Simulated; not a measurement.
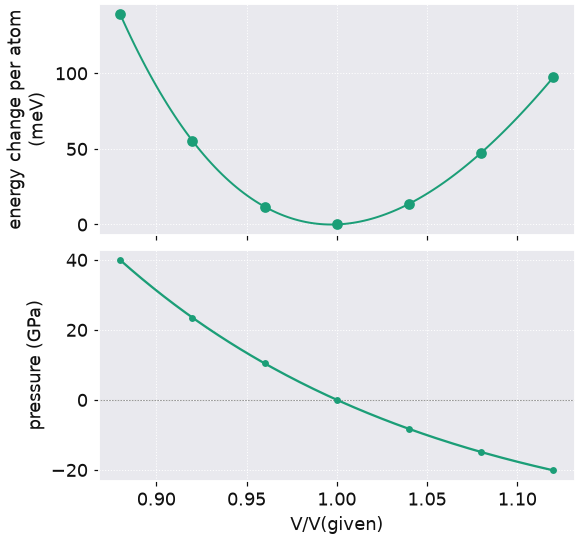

The picture above shows the energy change per atom and pressure against V/V(given) for Co, space group I4_1/amd (No. 141).

The given structure:
```
CELL_PARAMETERS angstrom
-2.12011 2.12004 1.21278
2.12004 -2.12011 1.21278
2.12040 2.12040 -1.21290
ATOMIC_POSITIONS crystal
Co 0.99999 0.00001 0.00000
Co 0.75001 0.24999 0.50000
```

Computed with an electronic-structure code: plane-wave DFT, scalar-relativistic PAW made under PBE with cores redone for the functional, no dispersion; the given relaxed cell is scaled uniformly, energy at zero smearing counts from the unscaled cell, pressure at the given Fermi-Dirac smearing is positive in compression. Level: r2SCAN, no spin polarisation.

```tsv
setting	value
wave cutoff	500 eV
smearing width	0.1 eV
k mesh	17×17×12
```

V(given) is 10.90 Å³/atom.

How stiff is the solid, and where is its volume at rest?

Answer. A third-order Birch–Murnaghan fit gives V0 = 10.87 Å³/atom, B0 = 235 GPa and B′ = 4.7.

Read off the course of the pressure.

Answer. It falls from 39.91 GPa at V/V(given) 0.88 to −20.14 GPa at 1.12, and changes sign near 1.00.

Limits of the calculation: bonds stretch with the cell, so the curve is stiffer than the relaxed crystal; held non-magnetic: a magnetic state may lie lower.

Timing: 7 timed runs behind this (r2SCAN equation of state; inputs of 2 atoms) took 79 s to 1.7 min of wall time each (median 95 s), on one thread of Intel Xeon Platinum 8259CL (Skylake/Cascade Lake). Launch command: `dft run input.yaml --threads 1 --pin off --max-ram 3584MiB --backend cpu --events-out ev --progress --plain --runs-dir out`. The hosts were shared with other jobs. The program was a development build.
